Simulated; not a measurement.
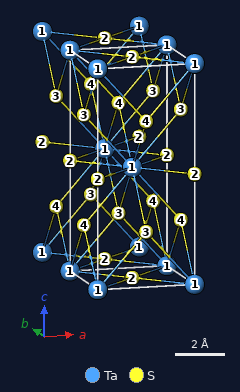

Crystalline TaS$_{3}$ (built on the TiAl3 (D0_22)_139 type) (coarse preliminary run), before the relaxation. Style: ball-and-stick. Shown: the conventional cell (2 times the calculation's cell), repeated 1 × 2 × 1 with one cell outlined, slightly off an axis. Lengths and directions refer to the drawn axes.

Case: TiAl3 (D0_22) type (I4/mmm, No. 139).

These are results of an electronic-structure code, DFT PBE, scalar-relativistic, plane waves, PAW, not measurements.

Input file:
```yaml
crystal:
  lattice:
    - [-2.0777872074, 2.0777872074, 4.6412909049]
    - [2.0777872074, -2.0777872074, 4.6412909049]
    - [2.0777872074, 2.0777872074, -4.6412909049]
  atoms:
    - { symbol: Ta, position: [0.0, 0.0, 0.0] }
    - { symbol: S, position: [0.5, 0.5, 0.0] }
    - { symbol: S, position: [0.25, 0.75, 0.5] }
    - { symbol: S, position: [0.75, 0.25, 0.5] }
basis:
  ecutwfc: 420
kpoints:
  mp_grid: { grid: [6, 6, 6] }
hamiltonian:
  xc: pbe
scf:
  occupations: { method: gaussian, width: 0.1 }
  lower_state_search: "off"
output:
  forces: true
  stress: true
  eigenvalues: true
relax:
  adjacent_minimum: "off"
  f_tol: 0.04
  max_steps: 70
  cell: { stress_tol: 0.4 }
```

Command:
```bash
dft run input.yaml --threads 1 --pin off --max-ram 2560MiB --backend cpu --events-out ev --progress --plain --runs-dir out
```

**What does the optimiser find from here?**

Over 8 accepted moves (9 points after the start) the energy falls by 544 meV per atom. All forces vanish by symmetry, so only the cell relaxes. Pressure: −18.91 GPa at the start and 0.00 GPa at the end. At 1 point the geometry stayed and the basis and grid were re-selected for the new cell (energy shift of 0.2 meV per atom at most each time). No atom moves by more than 0.005 Å relative to the cell. The drawn cell changes as follows: a = b 4.156 → 4.450 Å (+7.1 %), c 9.283 → 6.163 Å (−33.6 %); the volume changes by −23.8 %. Among the contacts that change: Ta1–S2 4.641 → 3.082 Å, Ta1–S3 3.115 → 2.707 Å, S2–S3 3.115 → 2.707 Å, Ta1–S2 (another image) 2.938 → 3.147 Å. New near contacts form: Ta1–S2 (4.64 → 3.08 Å). Among the angles between lasting bonds that change: Ta1–S4–Ta1 83.7° → 110.6°, Ta1–S4–Ta1 123.7° → 108.9°. The space group stays I4/mmm (No. 139). Cost: 30 s on 1 thread of Arm Neoverse V2 (shared host), peak memory 0.37 GiB.

Final geometry:

```
Ta S
1.0
    -2.22521    2.22521    3.08165
     2.22521   -2.22521    3.08165
     2.22521    2.22521   -3.08165
Ta S
1 3
Direct
  0.00000 0.00000 0.00000
  0.50000 0.50000 0.00000
  0.25000 0.75000 0.50000
  0.75000 0.25000 0.50000
```

After the run, drawn alike:

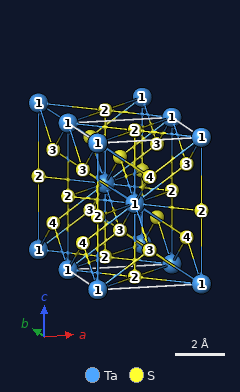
